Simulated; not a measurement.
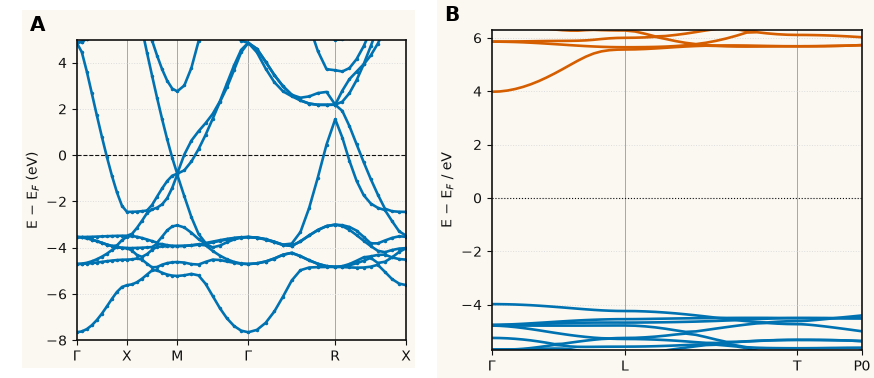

Two computed band structures (energies from the Fermi level, put mid-gap where there is a gap).

Match each plot to its system.
1. MgAu, space group Pm-3m, 2 atoms in the cell; PBE, the program
2. SrSiF₆, space group R-3m, 8 atoms in the cell, a structure borrowed from another compound; r2SCAN, the program

Answer. A is 1 (MgAu: metal, path Γ–X–M–Γ–R–X); B is 2 (SrSiF₆: gap 8.0 eV, path Γ–L–T–P0).

Timing: of two timed runs behind this (inputs of 2 to 8 atoms), the shorter needed 11 s of wall time and the longer 96 s, on one thread (processor not recorded). The program was a development build.
